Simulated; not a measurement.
**Fe3Pb4BrO8: density, localisation and related maps**

```xyz
16
Lattice="3.9849 0.0000 0.0000 0.0000 3.9849 0.0000 0.0000 0.0000 15.5636" Properties=species:S:1:pos:R:3 pbc="T T T"
Pb    0.0000    0.0000    0.0000
Pb    0.0000    0.0000    3.6886
Pb    0.0000    0.0000    7.7974
Pb    0.0000    0.0000   11.5949
Fe    1.9925    1.9925    5.6496
Fe    1.9925    1.9925    9.6339
Fe    1.9925    1.9925   13.5403
O     1.9925    0.0000    5.2761
O     0.0000    1.9925    5.2761
O     1.9925    1.9925    7.4394
O     1.9925    0.0000    9.4471
O     0.0000    1.9925    9.4471
O     1.9925    1.9925   11.6260
O     1.9925    0.0000   14.2407
O     0.0000    1.9925   14.2407
Br    1.9925    1.9925    1.8832
```

Space group P4mm; built by placing these elements on a known structure type; not relaxed (largest force 1.5 eV/Å); computed pressure about −9 GPa in this cell; computed without spin polarisation.

Computed with DFT, PAW plane waves, PBE.

The density is the valence pseudo-density of a PAW calculation; it isn't the true density close to the nuclei.

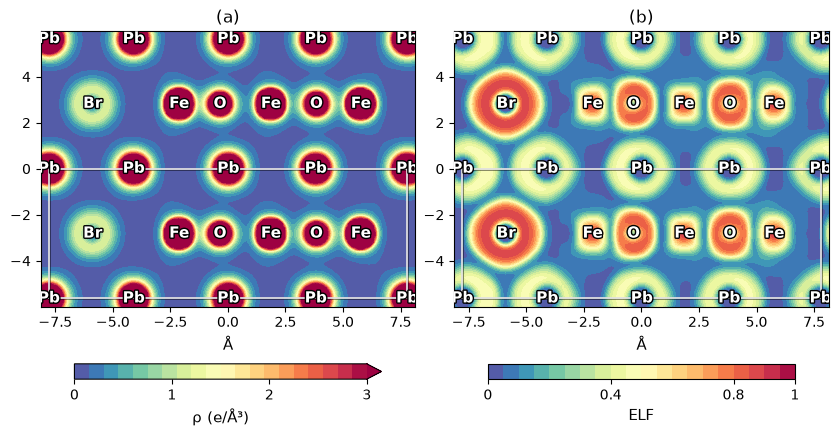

Figure 1. (a) valence electron density; (b) electron localisation function on the (11̄0) plane of the conventional cell.

### Interpret the plot.

The plane passes through Pb, Fe, O and Br nuclei.
Fe–O (1.79 Å): ρ is about 1 e/Å³ halfway; the ELF peaks at about 0.80 in the valence shell of O, 0.6 Å from its nucleus, and is about 0.25 at the midpoint; no localised pair shows between them.
Pb–Br (3.35 Å): the density is about 0.12 e/Å³ at the midpoint; the ELF is about 0.15 at the midpoint.
Fe–O (1.91 Å): ρ is about 0.73 e/Å³ halfway; the ELF peaks at about 0.80 in the valence shell of O, 0.6 Å from its nucleus, and is about 0.20 at the midpoint (no localised pair shows between them).
Fe–O (1.99 Å): ρ at the midpoint is about 0.57 e/Å³; the ELF peaks at about 0.80 in the valence shell of O, 0.6 Å from its nucleus, and is about 0.20 at the midpoint; no shared electron pair shows on this line.
Pb–Br (3.39 Å): ρ at the midpoint is about 0.11 e/Å³; the ELF is about 0.10 at the midpoint.
Between the atoms the lowest density in this plane is 0.03 e/Å³.
The features right at Fe lie inside the PAW spheres, where the map follows smoothed inner orbitals and isn't to be read closely.

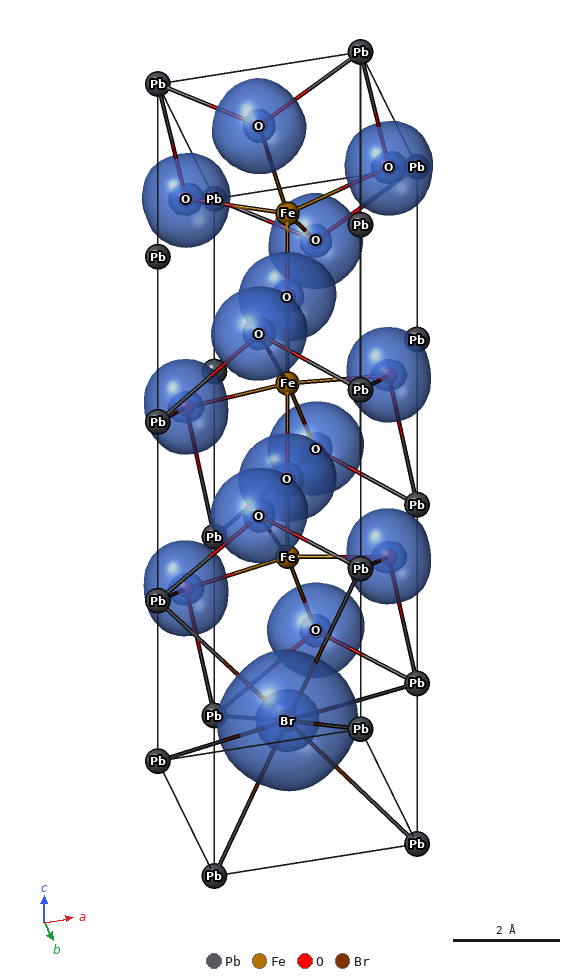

Figure 2. Isosurface of the ELF at 0.65 (blue), seen at an oblique angle. Only the valence region is drawn (cores and ρ < 0.01 e/Å³ removed). Sticks mark near contacts.

### Describe the localisation domains.

The surface consists of one region wrapped around Br (its valence shell) and eight regions wrapped around O (the valence shell of each), counted in one cell of 16 atoms. Any copies at cell faces, edges or corners count once. Along the contacts the grid gives the following. Pb–O (2.39 Å): the ELF is about 0.15 at the midpoint: no localised pair shows between them.

### Does the calculation give a band gap?

It has no gap at the Fermi level in this calculation; for some compounds with open d or f shells that is a failure of the functional, or of the magnetic order tried, and not a property.

The run behind this (16 atoms in its input) took 2.6 min on one thread of Arm Neoverse V1. Command: `dft run input.yaml --threads 1 --pin off --max-ram 2560MiB --backend cpu --events-out ev --progress --plain --runs-dir out`. The host was shared, and the program was a development build.
